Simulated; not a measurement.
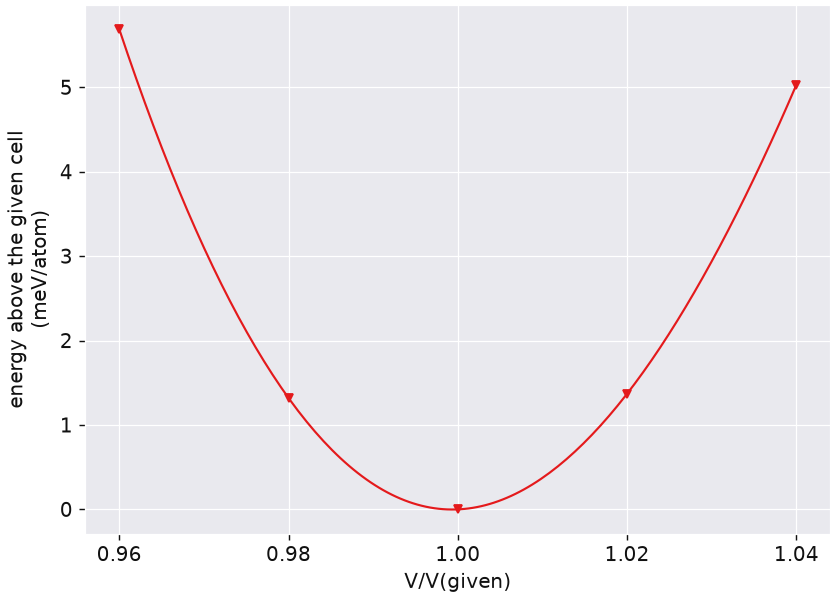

The plot gives the computed energy above the given cell against V/V(given) for LaI₂, space group I4/mmm (No. 139) (cell built by us, not taken from a database).

The given structure:
```
CELL_PARAMETERS angstrom
-1.96774 1.96774 6.69701
1.96774 -1.96774 6.69701
1.96774 1.96774 -6.69701
ATOMIC_POSITIONS crystal
La 0.00000 0.00000 0.00000
I 0.35798 0.35798 0.00000
I 0.64202 0.64202 0.00000
```

Computed with an electronic-structure code: plane-wave density functional theory, PAW datasets, Gaussian smearing 0.05 eV: equation of state, the given zero-pressure cell scaled in volume with shape and atoms relaxed (as far as symmetry leaves them free). Level: BLYP with D3(BJ), no spin polarisation. The state reached is without moments.

- exact exchange fraction: 0
- fraction rule: fixed
- exchange screening: 0 1/Å
- wave cutoff: 420 eV
- k mesh: 8×8×8

V(given) is 34.57 Å³/atom.

From this curve and the settings, what does the calculation give for the pressure at the same points?

The pressure falls from 1.41 GPa at V/V(given) 0.96 to −1.10 GPa at 1.04, and changes sign near 1.00.

```json
{"V/V(given)": "0.96", "pressure (GPa)": "1.41"}
{"V/V(given)": "0.98", "pressure (GPa)": "0.65"}
{"V/V(given)": "1.00", "pressure (GPa)": "-0.02"}
{"V/V(given)": "1.02", "pressure (GPa)": "-0.61"}
{"V/V(given)": "1.04", "pressure (GPa)": "-1.10"}
```

Caveats: no spin-orbit coupling, which matters for these elements.

Cost: 5 of the runs behind this (inputs of 3 atoms) took 9.3 to 11 s of wall time each (median 10 s), on 4 threads of Arm Neoverse V2. Launch command: `dft run input.yaml --threads 4 --pin off --max-ram 6144MiB --backend cpu --events-out ev --progress --plain --runs-dir out`. The hosts were shared, and the program was a development build.
